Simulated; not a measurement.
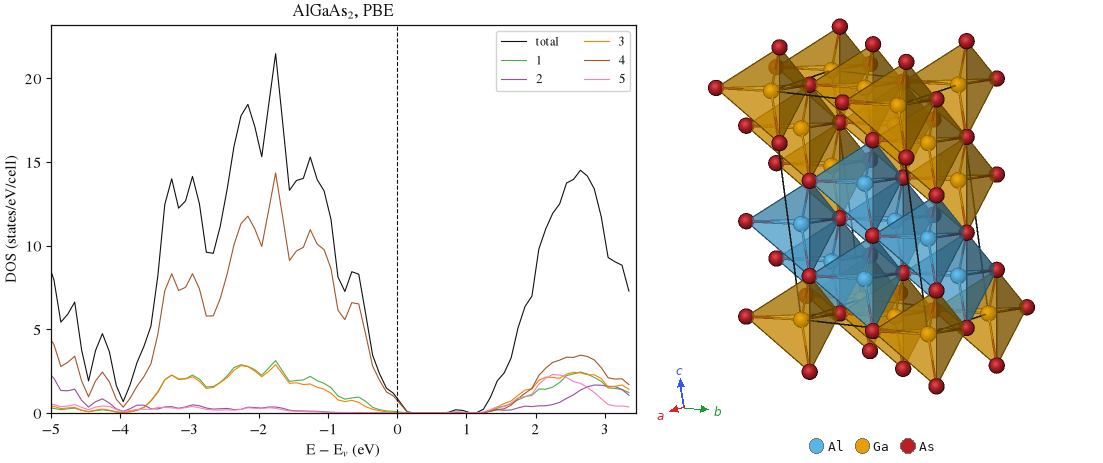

Density of states, beside the structure. Energies are counted from the top of the valence band. The partial curves are projected on Löwdin-orthogonalised atomic shells.

System: AlGaAs$_{2}$, space group P1 (No. 1), 20 atoms in the cell; a = 7.03 Å, b = 7.03 Å, c = 10.72 Å, α = 83.67°, β = 70.86°, γ = 70.36°.

DFT PBE, scalar-relativistic, plane waves, PAW, no spin polarisation, 4×4×3 k mesh.

Assign each number in the legend. The candidates: Al 3p, Al 3s, As 4p, Ga 4p, Ga 4s.

Answer. 1 is Ga 4p; 2 is Al 3s; 3 is Al 3p; 4 is As 4p; 5 is Ga 4s.

Is there a gap at the Fermi level, and how wide?

Answer. There is a gap; over the k points computed it is 0.89 eV.

The structure was built from a prototype or by substitution, so it need not be a known phase.

Time and hardware: the PBE single point behind this (20 atoms in its input) took 73 s of wall time on 4 threads of Arm Neoverse V2, with a peak memory of 2.2 GiB. The host was shared, and the program was a development build.
